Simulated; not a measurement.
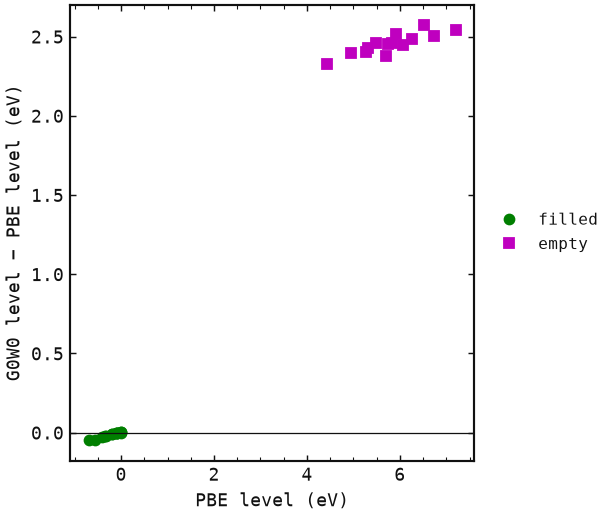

Change of each level from PBE to G0W0 against its PBE energy, both sets counted from their own valence top.

System: CsCl-type CsBr, space group Pm-3m (No. 221), 2 atoms in the cell, relaxed with r2SCAN; cubic a = 4.319 Å. Starting point: PBE, built-in PAW set, no spin polarisation, no spin-orbit coupling, 4×4×4 k mesh, 420 eV cutoff, fixed occupations. Many-body step: G0W0 with empty bands 556, screening cutoff 210 eV and frequency treatment contour deformation.

By how much does the gap open?

Answer. Over the k points that were corrected, the smallest gap goes from 4.44 eV in PBE (direct at Γ to within 0.02 eV) to 6.77 eV in G0W0 (direct at Γ), a change of +2.33 eV (+52 %).

Is the correction a rigid shift of the empty levels?

Answer. Counted from the valence top, the lowest empty level moves by +2.33 eV at Γ, +2.41 eV at M and +2.51 eV at X; over the 7 points that were corrected the shifts run from +2.33 to +2.57 eV: a spread of 0.24 eV on a mean of 2.45 eV, so one scissor shift describes this level only roughly.

What are the quasiparticle weights at the band edges?

Answer. The quasiparticle weight (renormalisation factor) lies between 0.79 and 0.85 for the top filled and first empty levels.

```
k point  PBE direct gap (eV)  G0W0 direct gap (eV)
      Γ                 4.44                  6.77
      M                 5.26                  7.67
      X                 6.12                  8.64
```

Spin-orbit coupling is left out, which matters for Cs and Br. Bands, cutoffs and mesh are finite, so these values aren't at the basis limit.

Cost: the run behind this (2 atoms in its input) took 4.4 min of wall time on 2 threads of Intel Xeon Platinum 8488C (Sapphire Rapids). The command was `dft run input.yaml --threads 2 --pin off --max-ram 3686MiB --backend cpu --events-out ev --progress --plain --runs-dir out`. The host was shared, so the time is rough. The program was a development build.
